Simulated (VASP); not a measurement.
```
Si C
1.0
     3.09028    0.00000    0.00000
    -1.54514    2.67626    0.00000
     0.00000    0.00000   16.00000
Si C
1 1
Direct
  0.33333 0.66667 0.50000
  0.66667 0.33333 0.50000
```

Theory: Kohn-Sham DFT of a periodic cell, r2SCAN, VASP PAW PBE potentials, recommended in VASP 6.6.1.

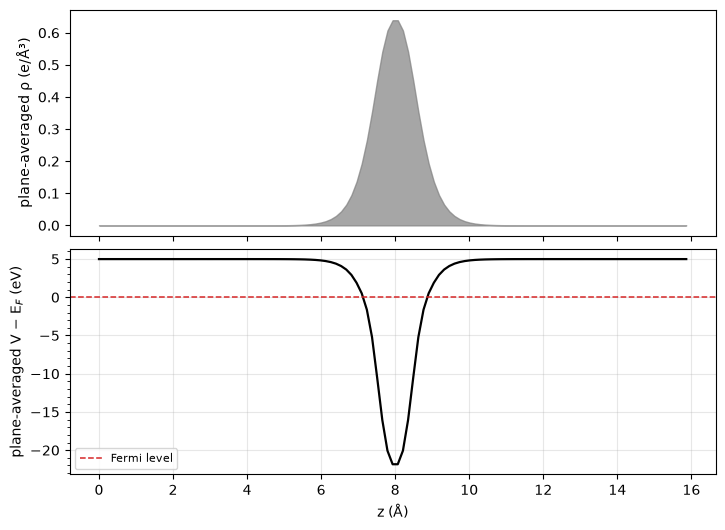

SiC. Plane average of the electrostatic potential (local pseudopotential plus Hartree) felt by an electron and of the valence pseudo-density across the slab.

**How far above the Fermi level of the calculation is the vacuum level?**

5.0 eV. The slab has a gap, so where the Fermi level lies in it, or at its edge, is a convention, and this isn't a work function in the metallic sense.

**How thick is the slab, and how wide the vacuum?**

The outermost nuclei are 0.0 Å apart, in 1 atomic plane; the rest of the cell's height, 16.0 Å, is vacuum.

Cost: the VASP run behind this took 52 s of wall time on 4 MPI ranks of Intel Xeon Platinum 8488C (Sapphire Rapids). Launch command: `mpirun -np 4 vasp_std > vasp.out`. The host was shared with other jobs.
